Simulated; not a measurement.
# Two runs on AlGa₃N₄

System: AlGa₃N₄ (P-4m2, 8 atoms in the cell).
Method of run 1: DFT PBE, scalar-relativistic, plane waves, PAW, no spin polarisation.

The structure was made by a generator, so it may or may not be a known phase. Text and figures count atoms from 1; the logs count them from 0 in places.

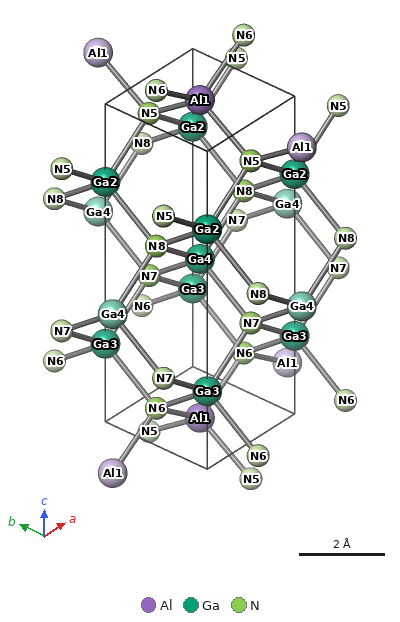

Figure 1. The structure as given in the input (ball-and-stick view of the cell of the calculation, seen at an oblique angle; neighbours outside the cell are drawn fainter; atoms are numbered from 1 in the order of the input).

The input, run 1:
```yaml
crystal:
  lattice:
    - [3.1929258782, 0.0, 0.0]
    - [0.0, 3.1929258782, 0.0]
    - [0.0, 0.0, 9.0066911826]
  atoms:
    - { symbol: Al, position: [0.5, 0.5, 0.0] }
    - { symbol: Ga, position: [0.0, 0.0, 0.7545476341] }
    - { symbol: Ga, position: [0.0, 0.0, 0.2454523659] }
    - { symbol: Ga, position: [0.5, 0.5, 0.5] }
    - { symbol: "N", position: [0.5, 0.0, 0.8830153804] }
    - { symbol: "N", position: [0.0, 0.5, 0.1169846196] }
    - { symbol: "N", position: [0.5, 0.0, 0.3728708887] }
    - { symbol: "N", position: [0.0, 0.5, 0.6271291113] }
basis:
  ecutwfc: 420
kpoints:
  mp_grid: { grid: [4, 4, 2] }
hamiltonian:
  xc: pbe
scf:
  occupations: { method: gaussian, width: 0.1 }
  lower_state_search: "off"
output:
  forces: true
  stress: true
  eigenvalues: true
```

Command:
```bash
dft run input.yaml --threads 1 --pin off --max-ram 2560MiB --backend cpu --events-out ev --progress --plain --runs-dir out
```

Hardware: 1 thread of AMD EPYC (Zen 5), 24 GiB of memory available, shared host.

Output, shortened to warnings, some set-up lines, iterations and results (run 1):
```
Basis set: ecut = 420 eV, 1815 PW (Γ), exchange–correlation on 48×48×128 points (8 copies of the dense FFT grid, shifted against one another)
Symmetry: 8 space group operations
k-points: 12 of 32
Initial density: superposition of atomic densities (neutral atoms: chi_scale 0, normalization atom), corrected by the library's trained network
[...]
SCF iter   1: F=—  HF=-13427.841853 eV  |F-HF|=—  |Δ(HF+E_count)|=         —  Δρ=1.52e-3  dr2=3.36e-3  ethr=1.77e-3  ⟨swp⟩=6.4  Hψ=1845  notcnv=0
SCF iter   2: F=—  HF=-13427.842102 eV  |F-HF|=—  |Δ(HF+E_count)|=   2.49e-4  Δρ=7.71e-4  dr2=3.60e-4  ethr=5.41e-6  ⟨swp⟩=2.0  Hψ=884  notcnv=0
SCF iter   3: F=—  HF=-13427.842208 eV  |F-HF|=—  |Δ(HF+E_count)|=   1.06e-4  Δρ=3.45e-4  dr2=1.05e-4  ethr=5.81e-7  ⟨swp⟩=2.6  Hψ=791  notcnv=0
SCF iter   4: F=—  HF=-13427.842244 eV  |F-HF|=—  |Δ(HF+E_count)|=   3.57e-5  Δρ=9.00e-5  dr2=5.86e-6  ethr=1.69e-7  ⟨swp⟩=2.9  Hψ=821  notcnv=0
SCF iter   5: F=—  HF=-13427.842304 eV  |F-HF|=—  |Δ(HF+E_count)|=   5.95e-5  Δρ=3.87e-5  dr2=9.07e-7  ethr=9.45e-9  ⟨swp⟩=2.0  Hψ=780  notcnv=0
SCF iter   6: F=-13427.842304 eV  HF=-13427.842304 eV  |F-HF|=2.74e-8  |Δ(HF+E_count)|=   2.82e-7  Δρ=1.11e-5  dr2=7.17e-8  ethr=1.61e-10  ⟨swp⟩=5.4  Hψ=2140  notcnv=0
SCF 1 converged in 6 iterations: F = -13427.842304 eV  dr2 = 7.17e-8
SCF converged after 6 iterations
Free energy (F): -13427.842304 eV
Harris-Foulkes:  -13427.842304 eV  (|F-HF|=2.74e-8)
Internal energy: -13427.842304 eV  (E = F + TS)
E sigma→0 (E₀):  -13427.842304 eV
Fermi energy:    9.741571 eV
--- Per-component energies (eV) ---
  E_band       = -33.154663
  E_kinetic    = 896.774373
  E_local      = -6937.337756  (includes V_loc(G=0)·N_el)
  E_nonlocal   = 1478.022615
  E_hartree    = 3186.729529
  E_xc         = -486.732103
  E_vxc        = -508.402016  (∫ρ·V_xc dr)
  E_paw        = -6956.180640  (= ΣΔE_a)
  E_vpaw       = -1335.683323  (= ΣTr[D̂ρ^β])
  E_aug_tail   = 0.000330  (compensation charges beyond the density's cutoff)
  E_ewald      = -4609.118650
  E_smearing   = -0.000000  (= −TS)
  E_closure    = 0.000000  (closes the sum)
  Σ components = -13427.842304   (vs F -13427.842304, Δ=0.00e0)
--- Forces (eV/Å), atoms counted from 1 ---
  atom   1  Al     0.00000000     0.00000000     0.00000000
  atom   2  Ga     0.00000000     0.00000000    -0.01071928
  atom   3  Ga     0.00000000     0.00000000     0.01071928
  atom   4  Ga     0.00000000     0.00000000     0.00000000
  atom   5  N      0.00000000     0.00000000     0.01487679
  atom   6  N     -0.00000000     0.00000000    -0.01487679
  atom   7  N      0.00000000     0.00000000     0.00043190
  atom   8  N     -0.00000000     0.00000000    -0.00043190
  max |Σ_I F_I| component: 5.17e-24 eV/Å
--- Stress (GPa, compression-positive) ---
        0.160466       0.000000      -0.000000
        0.000000       0.160466       0.000000
       -0.000000       0.000000      -0.354173
  P = ⅓ Tr σ = -0.0111 GPa (-0.111 kbar)
```

The input of run 2 differs as follows (lines with − go, lines with + come):
```diff
-    - [3.1929258782, 0.0, 0.0]
-    - [0.0, 3.1929258782, 0.0]
-    - [0.0, 0.0, 9.0066911826]
+    - [3.41258159, 0.0, 0.0]
+    - [0.0, 3.41258159, 0.0]
+    - [0.0, 0.0, 9.65223834]
-    - { symbol: Ga, position: [0.0, 0.0, 0.7545476341] }
-    - { symbol: Ga, position: [0.0, 0.0, 0.2454523659] }
+    - { symbol: Ga, position: [0.0, 0.0, 0.75] }
+    - { symbol: Ga, position: [0.0, 0.0, 0.25] }
-    - { symbol: "N", position: [0.5, 0.0, 0.8830153804] }
-    - { symbol: "N", position: [0.0, 0.5, 0.1169846196] }
-    - { symbol: "N", position: [0.5, 0.0, 0.3728708887] }
-    - { symbol: "N", position: [0.0, 0.5, 0.6271291113] }
+    - { symbol: "N", position: [0.5, 0.0, 0.875] }
+    - { symbol: "N", position: [0.0, 0.5, 0.125] }
+    - { symbol: "N", position: [0.5, 0.0, 0.375] }
+    - { symbol: "N", position: [0.0, 0.5, 0.625] }
-  mp_grid: { grid: [4, 4, 2] }
+  mp_grid: { grid: [6, 6, 2] }
```

Predict how the results change.

With the same functional and potentials, run 2 lies 222.0 meV per atom higher (other lines of the input change too). The gap on the mesh goes from 2.04 to 0.75 eV. The pressure goes from −0.01 to −23.02 GPa. The largest force goes from 0.015 to 0.807 eV/Å. The volume per atom goes from 11.48 to 14.05 Å³. The number of SCF iterations is the same. The irreducible k-points go from 12 to 20. The plane waves at Γ go from 1815 to 2213.

Output, shortened to warnings, some set-up lines, iterations and results (run 2):
```
Basis set: ecut = 420 eV, 2213 PW (Γ), exchange–correlation on 48×48×144 points (8 copies of the dense FFT grid, shifted against one another)
Symmetry: 8 space group operations
k-points: 20 of 72
Initial density: superposition of atomic densities (neutral atoms: chi_scale 0, normalization atom), corrected by the library's trained network
[...]
SCF iter   1: F=—  HF=-13426.065057 eV  |F-HF|=—  |Δ(HF+E_count)|=         —  Δρ=1.47e-3  dr2=3.40e-3  ethr=1.77e-3  ⟨swp⟩=6.8  Hψ=3087  notcnv=0
SCF iter   2: F=—  HF=-13426.065899 eV  |F-HF|=—  |Δ(HF+E_count)|=   8.42e-4  Δρ=6.64e-4  dr2=7.29e-4  ethr=5.48e-6  ⟨swp⟩=2.0  Hψ=1195  notcnv=0
SCF iter   3: F=—  HF=-13426.065999 eV  |F-HF|=—  |Δ(HF+E_count)|=   1.00e-4  Δρ=1.40e-4  dr2=3.65e-5  ethr=1.18e-6  ⟨swp⟩=2.0  Hψ=938  notcnv=0
SCF iter   4: F=—  HF=-13426.066118 eV  |F-HF|=—  |Δ(HF+E_count)|=   1.18e-4  Δρ=5.27e-5  dr2=2.56e-6  ethr=5.88e-8  ⟨swp⟩=2.0  Hψ=1336  notcnv=0
SCF iter   5: F=—  HF=-13426.066116 eV  |F-HF|=—  |Δ(HF+E_count)|=   2.29e-6  Δρ=3.08e-5  dr2=6.05e-7  ethr=4.12e-9  ⟨swp⟩=2.0  Hψ=1338  notcnv=0
SCF iter   6: F=-13426.066116 eV  HF=-13426.066116 eV  |F-HF|=6.53e-8  |Δ(HF+E_count)|=   5.36e-8  Δρ=8.25e-6  dr2=7.26e-8  ethr=1.61e-10  ⟨swp⟩=6.0  Hψ=3304  notcnv=0
SCF 1 converged in 6 iterations: F = -13426.066116 eV  dr2 = 7.26e-8
SCF converged after 6 iterations
Free energy (F): -13426.066116 eV
Harris-Foulkes:  -13426.066116 eV  (|F-HF|=6.53e-8)
Internal energy: -13426.066116 eV  (E = F + TS)
E sigma→0 (E₀):  -13426.066116 eV
Fermi energy:    6.584352 eV
--- Per-component energies (eV) ---
  E_band       = -174.288847
  E_kinetic    = 866.644757
  E_local      = -7528.342418  (includes V_loc(G=0)·N_el)
  E_nonlocal   = 1475.282012
  E_hartree    = 3421.388335
  E_xc         = -476.353016
  E_vxc        = -494.521128  (∫ρ·V_xc dr)
  E_paw        = -6954.851283  (= ΣΔE_a)
  E_vpaw       = -1336.130022  (= ΣTr[D̂ρ^β])
  E_aug_tail   = -0.000348  (compensation charges beyond the density's cutoff)
  E_ewald      = -4229.834155
  E_smearing   = -0.000000  (= −TS)
  E_closure    = 0.000000  (closes the sum)
  Σ components = -13426.066116   (vs F -13426.066116, Δ=0.00e0)
--- Forces (eV/Å), atoms counted from 1 ---
  atom   1  Al    -0.00000000     0.00000000     0.00000000
  atom   2  Ga    -0.00000000     0.00000000    -0.02215115
  atom   3  Ga    -0.00000000     0.00000000     0.02215115
  atom   4  Ga    -0.00000000     0.00000000     0.00000000
  atom   5  N     -0.00000000     0.00000000     0.80698053
  atom   6  N      0.00000000     0.00000000    -0.80698053
  atom   7  N      0.00000000     0.00000000     0.01075019
  atom   8  N      0.00000000     0.00000000    -0.01075019
  max |Σ_I F_I| component: 6.36e-24 eV/Å
--- Stress (GPa, compression-positive) ---
      -22.973957       0.000000       0.000000
        0.000000     -22.973957       0.000000
        0.000000       0.000000     -23.098081
  P = ⅓ Tr σ = -23.0153 GPa (-230.153 kbar)
```

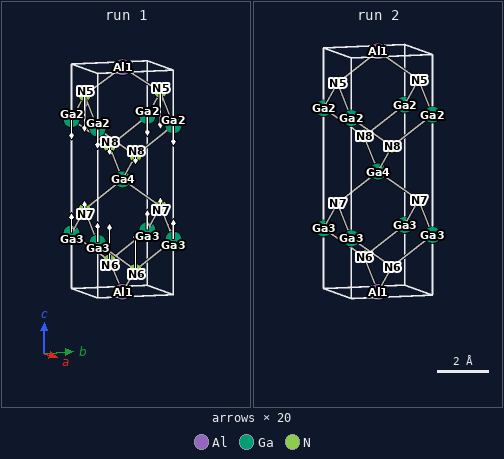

Figure 2. The two input geometries at one scale (ball-and-stick view of the cell of the calculation, seen slightly off an axis). The white arrows on the first give the shifts of the atoms relative to the cell, with their mean removed, magnified 20 times. The largest moves relative to the cell, 0.077 Å, are those of N5 and N6. By element the largest moves are N 0.077 Å, Ga 0.044 Å. Al stays in place. (The mean shift of all atoms is removed.) Cell: a = b 3.193 → 3.413 Å (+6.9 %), c 9.007 → 9.652 Å (+7.2 %). Volume +22.4 %. Among the contacts that change: Al1–N5 1.913 → 2.090 Å, Ga4–N7 1.965 → 2.090 Å, Ga2–N5 1.972 → 2.090 Å.

The two runs side by side:

| quantity | run 1 | run 2 |
| --- | --- | --- |
| outcome | converged | converged |
| free energy per atom (eV) | −1678.4803 | −1678.2583 |
| gap on the mesh (eV) | 2.04 | 0.75 |
| pressure (GPa) | −0.01 | −23.02 |
| volume per atom (Å³) | 11.48 | 14.05 |
| largest force (eV/Å) | 0.015 | 0.807 |
| SCF iterations | 6 | 6 |
| irreducible k-points | 12 | 20 |
| plane waves at Γ | 1815 | 2213 |
| wall time (shared host) | 1.1 s | 2.3 s |

For run 2: The cell is under a tension of 23 GPa at this level, so it is not at its volume of zero pressure.
